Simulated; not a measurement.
System: HfSiO4.

Input

```
crystal:
  lattice:
    - [-1.8587807214, 1.8587807214, 4.8804778907]
    - [1.8587807214, -1.8587807214, 4.8804778907]
    - [1.8587807214, 1.8587807214, -4.8804778907]
  atoms:
    - { symbol: Hf, position: [0.0, 0.0, 0.0] }
    - { symbol: Si, position: [0.75, 0.25, 0.5] }
    - { symbol: O, position: [0.9277387009, 0.4277387009, 0.5] }
    - { symbol: O, position: [0.2217177475, 0.2217177475, 0.0] }
    - { symbol: O, position: [0.5722612991, 0.0722612991, 0.5] }
    - { symbol: O, position: [0.7782822525, 0.7782822525, 0.0] }
kpoints:
  mp_grid: { grid: [6, 6, 6] }
  band_path:
    path:
      - [0.0, 0.0, 0.0]
      - [0.0, 0.0, 0.5]
      - [0.25, 0.25, 0.25]
      - [0.0, 0.5, 0.0]
      - [0.5, 0.5, -0.5]
      - [0.2862636595, 0.7137363405, -0.2862636595]
      - [-0.2862636595, 0.2862636595, 0.2862636595]
      - [-0.072527319, 0.072527319, 0.5]
      - [0.5, 0.5, -0.072527319]
    npoints: 1
hamiltonian:
  xc: pbe0
scf:
  occupations: { method: fixed }
  n_extra_bands: 5
output:
  forces: true
  stress: true
  eigenvalues: true
  write_density: true
  write_potential: true
  elf: true
  volumetric_format: npy
```

Run with:

```sh
dft run input.yaml --threads 4 --pin off --max-ram 6451MiB --backend cpu --events-out ev --progress --plain --runs-dir out
```

Below, planes, directions and counts refer to the conventional cell (a = 3.72 Å, b = 3.72 Å, c = 9.76 Å, α = 90.00°, β = 90.00°, γ = 90.00°).

Space group I-4m2; a cell that goes back to a database of computed crystals (as listed there, or changed since), not necessarily the ambient phase; started from the anatase host prototype, which need not be the ambient phase.

Computed with an electronic-structure code, DFT, PBE0, plane waves, PAW.

Q: Predict the valence pseudo-density and electron localisation function between the atoms.

A: Si–O (1.73 Å): ρ is about 1 e/Å³ halfway; the ELF peaks at about 0.85 between the atoms.
Hf–O (1.99 Å): the density is about 0.99 e/Å³ at the midpoint; the ELF peaks at about 0.85 in the valence shell of O, 0.6 Å from its nucleus, and drops to about 0.20 between the two atoms (no shared electron pair shows on this line).
Si–O (1.88 Å): the density is about 0.73 e/Å³ at the midpoint; the ELF peaks at about 0.85 between the atoms.
Hf–O (2.16 Å): the density is about 0.63 e/Å³ at the midpoint; the ELF peaks at about 0.85 in the valence shell of O, 0.6 Å from its nucleus, and drops to about 0.15 between the two atoms: no shared electron pair shows on this line.

Q: Does the calculation give a band gap?

A: It is gapped, with a Kohn–Sham gap of 6.3 eV at the computed k-points (the band edges may lie off the mesh, which would make the gap smaller).

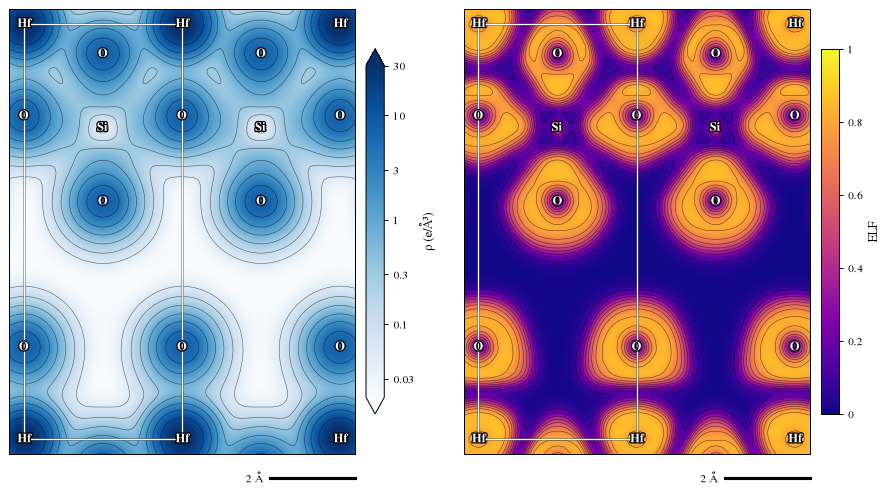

Computed valence pseudo-density and electron localisation function on the (010) plane of the conventional cell, in this order. 

The density is the valence pseudo-density of a PAW calculation; it isn't the true density close to the nuclei.

Time and hardware: the PBE0 single point behind this (6 atoms in its input) took 2.3 min (wall time) on 4 threads of AMD EPYC 7R43 (Zen 3), with a peak memory of 3.1 GiB. The machine was shared, and the program was a development build.
